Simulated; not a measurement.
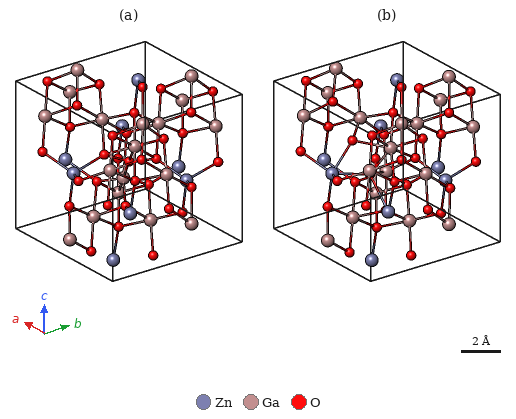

The structure of a defect cell of composition Zn8Ga16O33 (cell charge −1) before (left) and after (right) a relaxation, at one scale.

A ball-and-stick model of the cell of the calculation (origin shifted), seen from a free direction.

All numbers below come from DFT, PBEsol, PAW, plane waves. Set-up: plane-wave cutoff 420 eV; k-point mesh 1 × 1 × 1; mesh shifted by (0.25, 0.25, 0.25); collinear spin; atoms relaxed in a fixed cell; force threshold 0.03 eV/Å; at most 80 steps.

> Summarise the run.

After 13 geometry steps the energy has fallen by 19.632 eV per cell of the calculation. The largest force component goes from 25 to 0.01 eV/Å. An O atom moves most: 1.30 Å along [2 −1 −2]. By element the largest moves are O 1.30 Å, Ga 0.94 Å, Zn 0.19 Å. The cell stays as it was. Near-neighbour distances that change, for instance: O–Zn 3.500 → 2.292 Å, O–Zn 3.185 → 2.014 Å, O–O 1.433 → 2.541 Å, Ga–Ga 1.942 → 2.916 Å. New near contacts form: Ga–O (2.84 → 2.01 Å), O–Zn (3.19 → 2.01 Å), O–Zn (3.50 → 2.29 Å). Near contacts open: Ga–Ga (1.94 → 2.92 Å). Among the angles between lasting bonds that change: Ga–O–Ga 178.7° → 99.4°, O–Ga–O 144.8° → 86.0°, O–Ga–O 125.4° → 175.8°.

Limits of the set-up: the periodic images lie only 8.3 Å apart, so the values are limited by the cell's size; the cell is charged, on a uniform background, and energies carry no finite-size correction.

The PBEsol relaxation behind this (57 atoms in its input) took 3.2 min (wall time) on 8 threads of Arm Neoverse V2. Command: `dft run in.yaml --threads 8 --pin off --max-ram 15200MiB --runs-dir r --events-out ev --progress --plain`. The host was shared, so the time is rough. The program was a development build.
